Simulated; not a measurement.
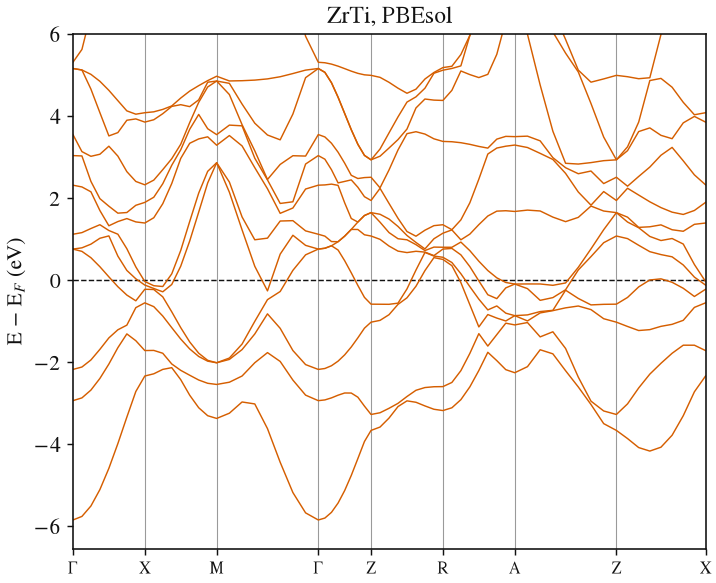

Band structure. Energies are counted from the Fermi level. The path runs straight from each named point to the next.

Question: What lattice type does the k path imply?

Answer: A primitive tetragonal lattice: the path Γ–X–M–Γ–Z–R–A–Z–X runs through the special points of its Brillouin zone.

System: ZrTi, space group P4/mmm, 2 atoms in the cell.

```cif
data_structure
_symmetry_space_group_name_H-M 'P4/mmm'
_symmetry_Int_Tables_number 123
_cell_length_a 3.0582
_cell_length_b 3.0582
_cell_length_c 4.1660
_cell_angle_alpha 90.000
_cell_angle_beta 90.000
_cell_angle_gamma 90.000
_cell_volume 38.96
loop_
_atom_site_label
_atom_site_type_symbol
_atom_site_symmetry_multiplicity
_atom_site_Wyckoff_symbol
_atom_site_fract_x
_atom_site_fract_y
_atom_site_fract_z
_atom_site_occupancy
Ti1 Ti 1 a 0.00000 0.00000 0.00000 1
Zr1 Zr 1 d 0.50000 0.50000 0.50000 1
```

DFT, PBEsol, all-electron PAW with datasets made for the crystal, scalar-relativistic, no spin polarisation, 13×13×10 k mesh, 240 eV cutoff.

Question: Does this material conduct, going by its bands?

Answer: A metal: 4 bands cross the Fermi level along this path.

Question: On which lines of the path do bands cross the Fermi level?

Answer: Bands cross the Fermi level on every line of the path.

The run behind this (2 atoms in its input) took 52 s of wall time on one thread of AMD EPYC (Zen 3), with a peak memory of 0.6 GiB. The command was `dft run input.yaml --threads 1 --pin off --max-ram 2048MiB --backend cpu --events-out ev --progress --plain --runs-dir out`. The host was shared, so the time is rough. The program was a development build.
